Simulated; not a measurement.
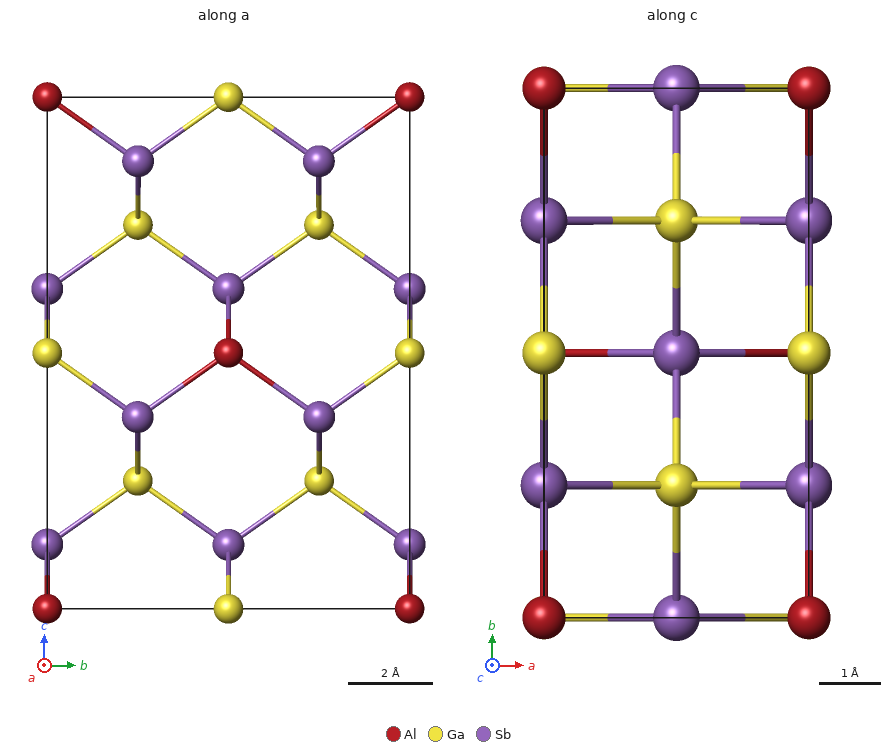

The figure gives a ball-and-stick picture of the atoms, viewed along the a axis and along the c axis. The edges of the conventional unit cell are marked.

AlGa3Sb4, space group Amm2 (No. 38), a = 4.35 Å, b = 8.69 Å, c = 12.27 Å, α = 90.00°, β = 90.00°, γ = 90.00°.

All computed values are from difference of finished runs, DFT, PBE0, plane waves, PAW. Settings: plane waves up to 420 eV.

What does the calculation say: metal or gapped?

Answer. A semiconductor at this level, with a gap of 1.54 eV.

The starting point was a structure type filled with these elements by a generator (whether the compound takes this form wasn't checked). Earlier steps of the study, as a rule a relaxation of our own, may have changed the cell and positions, so they can lie some per cent off the listed ones. A calculation with the program used it as input.
